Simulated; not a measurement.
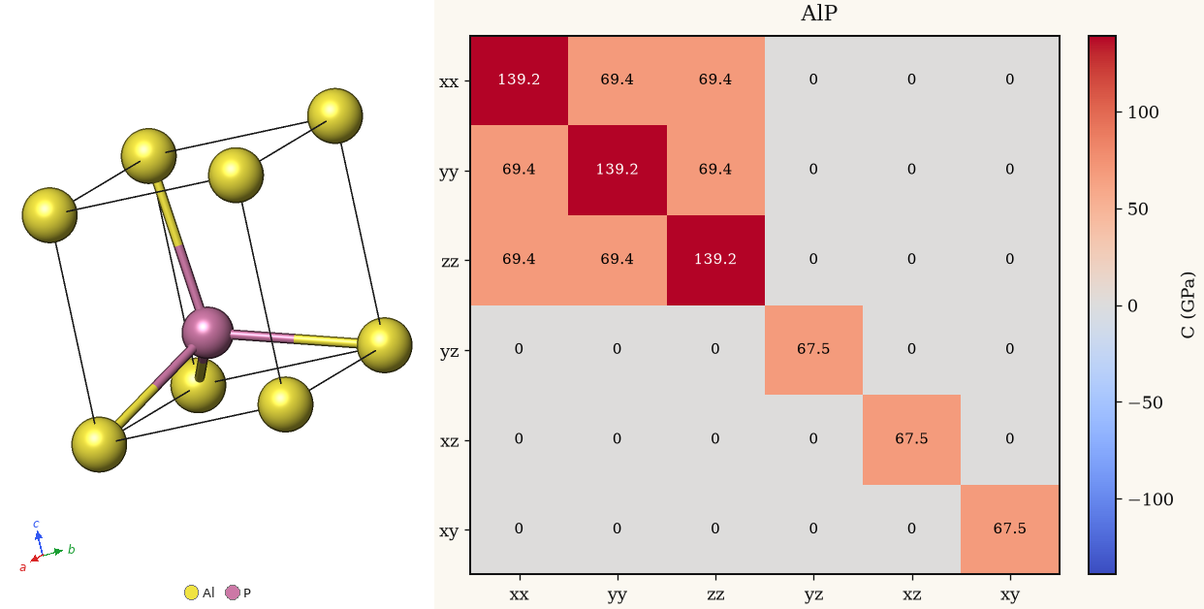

Computed with an electronic-structure code: elastic stress-strain coefficients at zero temperature from small strains of the given cell, Voigt order xx yy zz yz xz xy, Cartesian axes of the cell vectors; plane waves with PAW datasets, Γ-centred k mesh. Level: r2SCAN with D3(BJ), no spin polarisation.

- wave cutoff: 500 eV
- k mesh: 8×8×8
- occupations: fixed
- ions: relaxed
- strain amplitude: 0.002

The given structure:
```yaml
crystal:
  lattice:
    - [0.00000, 2.72850, 2.72850]
    - [2.72850, 0.00000, 2.72850]
    - [2.72850, 2.72850, 0.00000]
  atoms:
    - { symbol: Al, position: [0.00000, 0.00000, 0.00000] }
    - { symbol: P, position: [0.25000, 0.25000, 0.25000] }
```

Figure. Stiffness matrix in Voigt order for AlP, space group F-43m (No. 216) (cell built by us, not taken from a database). The cell is drawn beside the plot.

All six eigenvalues of the matrix are positive (the least is 67.5 GPa), so the crystal is mechanically stable. Over all directions E runs from 93 to 163 GPa, a ratio of 1.75. E is 93 GPa along x, y and z alike, and 163 GPa along the body diagonal x + y + z. The Hill averages are K = 93 GPa and G = 52 GPa, Poisson's ratio 0.27; K/G = 1.79.

Note: dispersion damping borrowed.

Cost: the r2SCAN+D3(BJ) elastic-constant run behind this (2 atoms in its input) needed 2.4 min of wall time on one thread of Arm Neoverse N1, with a peak memory of 0.56 GiB. The command was `dft run input.yaml --threads 1 --pin off --max-ram 2560MiB --backend cpu --events-out ev --progress --plain --runs-dir out`. The host was shared, so the time is rough. The program was a development build.
